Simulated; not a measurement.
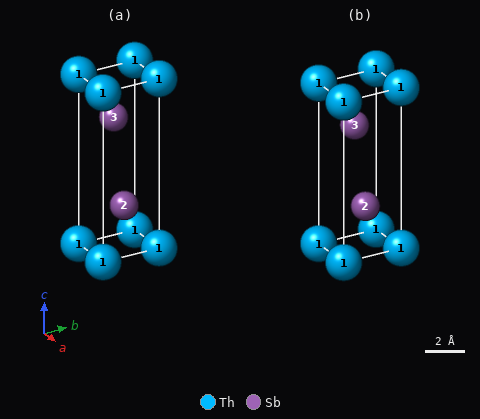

The structure of a crystal of ThSb₂ (built on the CdI2 type) before (left) and after (right) a relaxation, at one scale.

The picture is a spheres-only view of the cell of the calculation, seen slightly off an axis.

Case: volume × 0.960.

Level of theory: DFT LDA, scalar-relativistic, plane waves, PAW.

Input file:
```yaml
crystal:
  lattice:
    - [4.2462831495, 0.0, 0.0]
    - [-2.1231415747, 3.6773890791, 0.0]
    - [0.0, 0.0, 8.9612694321]
  atoms:
    - { symbol: Th, position: [0.0, 0.0, 0.0] }
    - { symbol: Sb, position: [0.3333333333, 0.6666666667, 0.2077362254] }
    - { symbol: Sb, position: [0.6666666667, 0.3333333333, 0.7922637746] }
basis:
  ecutwfc: 420
  ecutrho_ratio: 4
kpoints:
  mp_grid: { grid: [8, 8, 4] }
hamiltonian:
  xc: lda
scf:
  occupations: { method: gaussian, width: 0.05 }
output:
  forces: true
  stress: true
  eigenvalues: true
relax:
  f_tol: 0.01
  max_steps: 40
  cell: { stress_tol: 0.1, fix: [volume] }
```

Command:
```bash
dft run input.yaml --threads 4 --pin off --max-ram 4096MiB --backend cpu --events-out ev --progress --plain --runs-dir out
```

> Summarise the run.

The largest moves relative to the cell, 0.046 Å, are those of Sb2 and Sb3. Sb3 goes along −c. Th stays in place. The drawn cell changes at constant volume: a = b 4.246 → 4.360 Å (+2.7 %), c 8.961 → 8.500 Å (−5.1 %). Near-neighbour distances that change, for instance: Th1–Sb2 3.078 → 3.102 Å. Among the angles between lasting bonds that change: Sb2–Th1–Sb3 92.8° → 90.7°, Sb2–Th1–Sb2 87.2° → 89.3°, Th1–Sb2–Th1 87.2° → 89.3°. The space group stays P-3m1 (No. 164). The energy falls by 4.2 meV per atom in 6 accepted moves (7 points after the start). Largest force component: 0.18 eV/Å at the start, 0.0035 eV/Å at the end. Pressure: 0.44 GPa at the start and −0.77 GPa at the end. At 1 point the geometry stayed and the basis and grid were re-selected for the new cell (energy shift of less than 0.05 meV per atom at most each time).

Timing: the LDA fixed-volume relaxation behind this (3 atoms in its input) needed 38 s on 4 threads (processor not recorded). The program was a development build.
